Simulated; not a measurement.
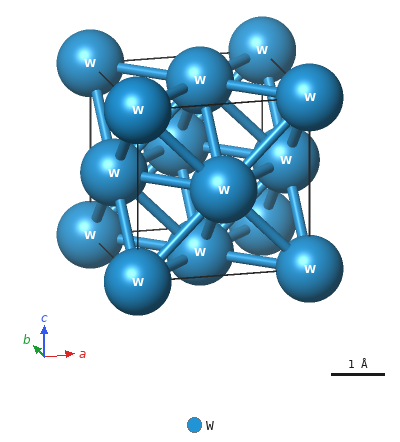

Figure 1. The input geometry (ball-and-stick view of the cell 4 times as large as that of the calculation, set on its symmetry axes, seen slightly off an axis). Near neighbours in the crystal (not all of them lie inside the picture): W has 12 W at 2.38 Å.

**Run report: W, geometry relaxation**

The run: geometry relaxation of W (1 atom in the cell). Method and program: DFT, PBE, PAW with the program's default frozen-core files, scalar-relativistic, no spin polarisation.

The structure was built on a prototype by a generator; it need not be a known phase. Its volume is 0.58 times that of the source entry. It belongs to a series of runs on one base structure; here: fcc relaxed under pressure, PAW files.

**Log**
```
Engine: dft, x86_64-unknown-linux-gnu
Pseudopotentials: kind: paw
Pseudopotential: W, paw, valence charge 14, recommended cutoff 420 eV (normal), W.paw
Functional definition: PBE
  parameter kappa = 0.804
  parameter beta = 0.06672455060314922
  exchange = pbe_x(kappa = kappa, mu = beta*pi^2/3)
  correlation = pbe_c(beta = beta)
Crystal: 1 atoms, lattice volume = 9.576 Å³
Basis set: ecut = 420 eV, 169 PW (Γ), exchange–correlation on 32×32×32 points (8 copies of the dense FFT grid, shifted against one another)
Bands: 11, of which v1, the nominal top of the filled ones, is band 7 counted from 1 (6 counted from 0)
Symmetry: 48 space group operations
Space group: Fm-3m (ITA 225), of the structure as read, at distance tolerance 2.1e-5 Å
k-points: 256 of 8000
Non-local potential: W, projectors of the file, l = 0: 3, l = 1: 2, l = 2: 2, l = 3: 1
PAW form: soft (Blöchl's): semilocal exchange-correlation on the pseudo side does not see the compensation charge
PAW one-centre angular grid: W, 590 points (default); XC on 64 Gauss nodes
Initial density: superposition of atomic densities (neutral atoms: chi_scale 0, normalization atom), corrected by the library's trained network
Initial wavefunctions: pseudopotential atomic-orbital guess
Functional: x = pbe(κ = 0.804, μ = 0.2195149727645171), c = pbe(β = 0.06672455060314922)
SCF iter   1: F=—  HF=-10378.450775 eV  |F-HF|=—  |Δ(HF+E_count)|=         —  Δρ=6.32e-2  dr2=1.83e-1  ethr=1.77e-3  ⟨swp⟩=5.4  Hψ=15561  notcnv=0
preconditioner: auto → none  [metal: Δε(μ)=0.050 eV  Ē_g=31.160 eV  σ=0.050 eV  W_gap=0.25  n_scr=0 (ndim 8)  ℏωp=41.6 eV  f_vac=0.000  D(μ)=0.59/eV (n_scr^D=8)]
SCF iter   2: F=—  HF=-10378.393799 eV  |F-HF|=—  |Δ(HF+E_count)|=   5.70e-2  Δρ=2.79e-2  dr2=2.77e-2  ethr=1.30e-3  ⟨swp⟩=2.0  Hψ=5808  notcnv=0  defer=36
SCF iter   3: F=—  HF=-10378.386821 eV  |F-HF|=—  |Δ(HF+E_count)|=   6.98e-3  Δρ=2.89e-3  dr2=1.74e-4  ethr=1.98e-4  ⟨swp⟩=2.2  Hψ=4177  notcnv=0  defer=36
SCF iter   4: F=—  HF=-10378.386822 eV  |F-HF|=—  |Δ(HF+E_count)|=   1.22e-6  Δρ=3.29e-4  dr2=2.35e-6  ethr=1.24e-6  ⟨swp⟩=1.9  Hψ=3507  notcnv=0  defer=36
SCF iter   5: F=—  HF=-10378.386824 eV  |F-HF|=—  |Δ(HF+E_count)|=   1.98e-6  Δρ=2.58e-5  dr2=3.25e-8  ethr=1.68e-8  ⟨swp⟩=2.2  Hψ=4061  notcnv=0  defer=36
SCF iter   6: F=-10378.386824 eV  HF=-10378.386824 eV  |F-HF|=7.82e-11  |Δ(HF+E_count)|=   9.13e-9  Δρ=1.55e-6  dr2=1.44e-10  ethr=2.32e-10  ⟨swp⟩=3.4  Hψ=11534  notcnv=0
SCF 1 converged in 6 iterations: F = -10378.386824 eV  dr2 = 1.44e-10
  greatest PAW one-centre occupation: 0.999 electrons in one spin orbital (limit 2), on the W atom at site 0 (counted from 0), in its partial waves of l = 0
relax step   1: F+E_penalty+E_count = -10378.38682418 eV  Δ(F+E_penalty+E_count) = +0.000e0 eV  max|allowed force component| = 0.000e0 eV/Å  Δτ_max = 0.0000 Å  P = +430.396 GPa  Ω = 9.576 Å³  (6 SCF iters, dr2 threshold 1.00e-7 eV, accepted)
Crystal: 1 atoms, lattice volume = 9.582 Å³
Initial density: handed on by an earlier stage of this run
Initial wavefunctions: those handed on with the density
iter 1 solved again at ethr=8.36e-10 eV; its pass at ethr=3.10e-3 eV (dr2=1.17e-7 eV) is discarded
SCF iter   1: F=—  HF=-10378.402670 eV  |F-HF|=—  |Δ(HF+E_count)|=         —  Δρ=4.81e-5  dr2=8.51e-8  ethr=8.36e-10  ⟨swp⟩=2.1  Hψ=18840  notcnv=0
preconditioner: auto → none  [metal: Δε(μ)=0.034 eV  Ē_g=31.057 eV  σ=0.050 eV  W_gap=0.17  n_scr=0 (ndim 8)  ℏωp=41.6 eV  f_vac=0.000  D(μ)=0.63/eV (n_scr^D=8)]
SCF iter   2: F=-10378.402671 eV  HF=-10378.402671 eV  |F-HF|=2.03e-8  |Δ(HF+E_count)|=   1.17e-6  Δρ=2.30e-5  dr2=1.72e-8  ethr=6.08e-10  ⟨swp⟩=2.9  Hψ=9136  notcnv=0
SCF 2 converged in 2 iterations: F = -10378.402671 eV  dr2 = 1.72e-8
relax step   2: F+E_penalty+E_count = -10378.40267080 eV  Δ(F+E_penalty+E_count) = -1.585e-2 eV  max|allowed force component| = 0.000e0 eV/Å  Δτ_max = 0.0000 Å  P = +429.415 GPa  Ω = 9.582 Å³  energy of the carried Pulay correction = -8.704e-6 eV  (2 SCF iters, dr2 threshold 1.00e-7 eV, rejected (line search))
Crystal: 1 atoms, lattice volume = 9.579 Å³
iter 1 solved again at ethr=1.23e-10 eV; its pass at ethr=3.10e-3 eV (dr2=1.73e-8 eV) is discarded
SCF iter   1: F=—  HF=-10378.393225 eV  |F-HF|=—  |Δ(HF+E_count)|=         —  Δρ=6.76e-6  dr2=2.99e-9  ethr=1.23e-10  ⟨swp⟩=2.8  Hψ=19658  notcnv=0
preconditioner: auto → none  [metal: Δε(μ)=0.032 eV  Ē_g=31.061 eV  σ=0.050 eV  W_gap=0.16  n_scr=0 (ndim 8)  ℏωp=41.6 eV  f_vac=0.000  D(μ)=0.63/eV (n_scr^D=8)]
SCF iter   2: F=—  HF=-10378.393226 eV  |F-HF|=—  |Δ(HF+E_count)|=   1.13e-6  Δρ=2.83e-6  dr2=3.75e-10  ethr=2.14e-11  ⟨swp⟩=2.6  Hψ=4653  notcnv=0
SCF iter   3: F=-10378.393226 eV  HF=-10378.393226 eV  |F-HF|=1.82e-12  |Δ(HF+E_count)|=  2.18e-11  Δρ=3.47e-7  dr2=3.61e-12  ethr=1.32e-12  ⟨swp⟩=4.1  Hψ=8265  notcnv=0
SCF 3 converged in 3 iterations: F = -10378.393226 eV  dr2 = 3.61e-12
relax step   3: F+E_penalty+E_count = -10378.39322568 eV  Δ(F+E_penalty+E_count) = -6.402e-3 eV  max|allowed force component| = 0.000e0 eV/Å  Δτ_max = 0.0000 Å  P = +430.001 GPa  Ω = 9.579 Å³  energy of the carried Pulay correction = -3.515e-6 eV  (3 SCF iters, accepted)
Initial wavefunctions: pseudopotential atomic-orbital guess (no wavefunctions were taken with the density)
iter 1 solved again at ethr=1.50e-8 eV; its pass at ethr=3.10e-3 eV (dr2=2.10e-6 eV) is discarded
SCF iter   1: F=—  HF=-10378.393225 eV  |F-HF|=—  |Δ(HF+E_count)|=         —  Δρ=3.22e-7  dr2=2.99e-12  ethr=1.50e-8  ⟨swp⟩=3.4  Hψ=23766  notcnv=0
eigensolver tolerance schedule: the retry pair's looser diagonalisation over-reported the residual by 704090.97 of it (diagonalisation noise at an unbounded share of the residual, at the tolerance the schedule requests for it); recorded, not acted on — ethr = c·dr2/N_el stays at c = 1.0e-1
SCF iter   2: F=—  HF=-10378.393226 eV  |F-HF|=—  |Δ(HF+E_count)|=   9.43e-7  Δρ=2.62e-7  dr2=1.73e-12  ethr=1.00e-12  ⟨swp⟩=7.6  Hψ=14129  notcnv=0
SCF iter   3: F=-10378.393226 eV  HF=-10378.393226 eV  |F-HF|=0.00e0  |Δ(HF+E_count)|=  3.64e-12  Δρ=5.29e-8  dr2=1.04e-13  ethr=1.00e-12  ⟨swp⟩=2.0  Hψ=8121  notcnv=0
SCF 4 converged in 3 iterations: F = -10378.393226 eV  dr2 = 1.04e-13
relax step   4: F+E_penalty+E_count = -10378.39322568 eV  Δ(F+E_penalty+E_count) = -3.638e-12 eV  max|allowed force component| = 0.000e0 eV/Å  Δτ_max = 0.0000 Å  P = +430.001 GPa  Ω = 9.579 Å³  stress off target by 9.19e-4 GPa  SCF on the basis re-selected at this cell (its energy is not comparable with the rows above)  (3 SCF iters)
```

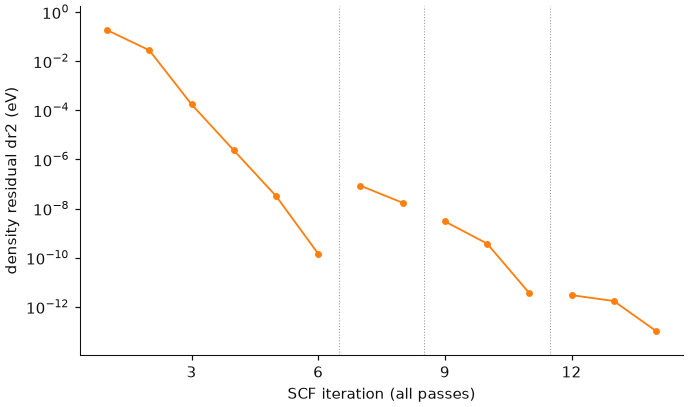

Figure 2. Convergence of the self-consistent field: density residual dr2 against the SCF iteration. The dotted lines part the SCF passes of the relaxation: geometry steps, rejected trials and re-solves on a re-selected basis. The passes take 6, 2, 3 and 3 iterations.

```
basis re-selected at this cell: Δ(F+E_penalty+E_count) = -3.638e-12 eV, ΔP = +0.000 GPa vs the last step (what re-selecting the basis moved, of the pressure what is left beyond the Pulay correction that the steps carried, after the strain that the cell walked since its last selection, with what the two solves' SCF thresholds leave and, on support functions, any second-order correction that the steps lacked; it is no measure of the basis error at this ecutwfc). This SCF's stress stands 9.19e-4 GPa from its target on what of the cell is left free (relax.cell.stress_tol is 2.15e-1 GPa) and its largest allowed force component is 0.00e0 eV/Å (relax.f_tol is 5.00e-3 eV/Å): within both
SCF converged after 3 iterations
Free energy (F): -10378.393226 eV
Harris-Foulkes:  -10378.393226 eV  (|F-HF|=0.00e0)
Internal energy: -10378.388148 eV  (E = F + TS)
E sigma→0 (E₀):  -10378.390687 eV
Entropy (-TS):   -0.005078 eV (-5.078 meV/atom)
Fermi energy:    38.291725 eV
--- Per-component energies (eV) ---
  E_band       = 133.400957
  E_kinetic    = 487.743611
  E_local      = -241.943038  (includes V_loc(G=0)·N_el)
  E_nonlocal   = 8.932019
  E_hartree    = 130.759434
  E_xc         = -277.288364
  E_vxc        = -252.554708  (∫ρ·V_xc dr)
  E_paw        = -8567.421317  (= ΣΔE_a)
  E_vpaw       = -130.295736  (= ΣTr[D̂ρ^β])
  E_aug_tail   = -0.000052  (compensation charges beyond the density's cutoff)
  E_ewald      = -1919.170440
  E_smearing   = -0.005078  (= −TS)
  E_closure    = 0.000000  (closes the sum)
  Σ components = -10378.393226   (vs F -10378.393226, Δ=0.00e0)
--- Forces (eV/Å), atoms counted from 1 ---
  atom   1  W      0.00000000     0.00000000    -0.00000000
  max |Σ_I F_I| component: 2.47e-31 eV/Å
--- Stress (GPa, compression-positive) ---
      430.000919       0.000000      -0.000000
        0.000000     430.000919       0.000000
       -0.000000       0.000000     430.000919
  P = ⅓ Tr σ = 430.0009 GPa (4300.009 kbar)
--- Band table (eV; the first three rows and the last of 256) ---
  k-point 0: bands = ["-35.7205", "2.7320", "2.7320", "2.7320", "27.2175", "36.0943", "36.0943", "36.0943", "42.5263", "42.5263", "51.0708"]
  k-point 1: bands = ["-35.6980", "2.5567", "2.7131", "2.7131", "27.4546", "35.9316", "36.1995", "36.1995", "42.3841", "42.3841", "51.4936"]
  k-point 2: bands = ["-35.6323", "2.0632", "2.6588", "2.6588", "28.1026", "35.5483", "36.4816", "36.4816", "42.0433", "42.0433", "52.6184"]
  k-point 255: bands = ["-34.4032", "-1.1034", "-1.1034", "0.4514", "31.0367", "35.0547", "35.0547", "39.8576", "49.6018", "56.8416", "56.8416"]
--- Relaxed structure (3 steps of the walk, 2 accepted, 1 SCFs on fresh bases) ---
  F+E_penalty+E_count = -10378.39322568 eV   max|allowed force component| = 0.000e0 eV/Å   (the final SCF, on the basis selected at the relaxed cell)
  cell:  # Å, volume = 9.5788 Å³
    - [1.0190744065791179e-34, 1.6856236246376544, 1.6856236246376544]
    - [1.6856236246376544, 1.0190744065791179e-34, 1.6856236246376544]
    - [1.6856236246376544, 1.6856236246376544, 1.528611609868677e-34]
  atoms:
    - { symbol: W, position: [0.0, 0.0, 0.0] }
```

**Trajectory as extended XYZ (Å, eV, eV/Å), 4 frames, from step=1 to step=4**
```
1
Lattice="0.0000 1.6855 1.6855 1.6855 0.0000 1.6855 1.6855 1.6855 0.0000" Properties=species:S:1:pos:R:3:forces:R:3 step=1 energy=-10378.38682 pressure_GPa=430.40
W     0.0000    0.0000    0.0000    0.0000   0.0000   0.0000
1
Lattice="0.0000 1.6858 1.6858 1.6858 0.0000 1.6858 1.6858 1.6858 0.0000" Properties=species:S:1:pos:R:3:forces:R:3 step=2 energy=-10378.40267 pressure_GPa=429.42 accepted=F
W     0.0000    0.0000    0.0000    0.0000   0.0000   0.0000
1
Lattice="0.0000 1.6856 1.6856 1.6856 0.0000 1.6856 1.6856 1.6856 0.0000" Properties=species:S:1:pos:R:3:forces:R:3 step=3 energy=-10378.39323 pressure_GPa=430.00
W     0.0000    0.0000    0.0000    0.0000   0.0000   0.0000
1
Lattice="0.0000 1.6856 1.6856 1.6856 0.0000 1.6856 1.6856 1.6856 0.0000" Properties=species:S:1:pos:R:3:forces:R:3 step=4 energy=-10378.39323 pressure_GPa=430.00
W     0.0000    0.0000    0.0000    0.0000   0.0000   0.0000
```

The run was set up as follows.

**Input**
```yaml
crystal:
  lattice:
    - [0.0, 1.6854836899, 1.6854836899]
    - [1.6854836899, 0.0, 1.6854836899]
    - [1.6854836899, 1.6854836899, 0.0]
  atoms:
    - { symbol: W, position: [0.0, 0.0, 0.0] }
kpoints:
  mp_grid: { grid: [20, 20, 20] }
scf:
  occupations: { method: fermi_dirac, width: 0.05 }
hamiltonian:
  xc: pbe
  pseudopotentials: { kind: paw }
output:
  forces: true
  stress: true
  eigenvalues: true
relax:
  f_tol: 0.005
  max_steps: 40
  cell: { p_target: 430.0, stress_tol: 0.215 }
```

Launched with:
```bash
dft run input.yaml --threads 1 --pin off --max-ram 3584MiB --backend cpu --events-out ev --progress --plain --runs-dir out
```

**Key numbers**

- outcome: converged
- space group (tolerance 0.01 Å): Fm-3m (225)
- electrons treated: 14
- free energy: −10378.3932 eV
- Fermi energy: 38.292 eV
- pressure: 430.00 GPa
- final volume: 9.58 Å³
- largest force (length of the vector) at the end: under 0.001 eV/Å
- final cell: a = 2.384 Å, b = 2.384 Å, c = 2.384 Å, α = 60.00°, β = 60.00°, γ = 60.00°
- hardware: 1 thread of Intel Xeon (Sapphire Rapids), 64 GiB of memory available, shared host
- wall time: 5.9 s
- peak memory: 0.36 GiB

**Remarks**

Spin–orbit coupling is left out, which matters for W. The cell was relaxed to the target pressure of the input; what is minimised is then the enthalpy E + pV.
